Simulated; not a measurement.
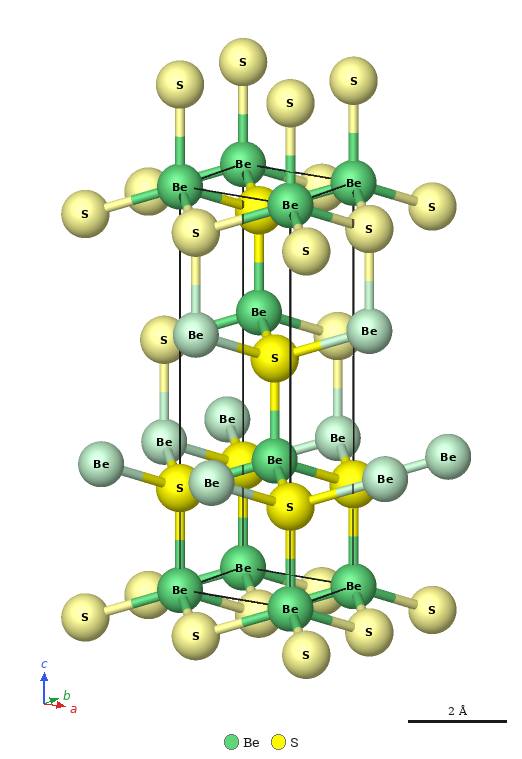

Shown here is a ball-and-stick view of the crystal, taken slightly off an axis. The lines enclose the conventional unit cell; boundary atoms appear with their images. The bonded neighbours beyond the faces are included, in fainter colours.

BeS, space group R3m (No. 160), a = 3.586 Å, b = 3.586 Å, c = 8.313 Å, α = 90.00°, β = 90.00°, γ = 120.00°. It derives from a structure type filled with these elements by a generator (whether the compound takes this form wasn't checked). The cell was then strained or its atoms displaced on purpose. An electronic-structure calculation with the program was run on it.

This one geometry was computed with an electronic-structure code (DFT, plane waves, PAW) at three levels of theory: r2SCAN, PBE and HSE06. It was relaxed with r2SCAN and then strained.

### How does the band gap change with the level of theory?

PBE: a gap of 3.05 eV, indirect; r2SCAN: a gap of 3.49 eV, indirect; HSE06: a gap of 4.00 eV, indirect.

### Collect the results in a table.

| level | cutoff (eV) | k-mesh of the run's cell | gap (eV) | pressure (GPa) |
| --- | --- | --- | --- | --- |
| r2SCAN | 500 | 10×10×10 | 3.49 | -5.6 |
| PBE | 420 | 10×10×10 | 3.05 | -5.0 |
| HSE06 | 420 | 6×6×6 | 4.00 | -6.4 |

Gaps are taken on the k-mesh or band path of each run.

Wall times with 2 atoms in the input: PBE single point, 0.97 s; r2SCAN single point, 2.3 s; HSE06 single point, 13 s. They ran on 4 threads (processor not recorded). Each time covers all that its run computed. The program was a development build.
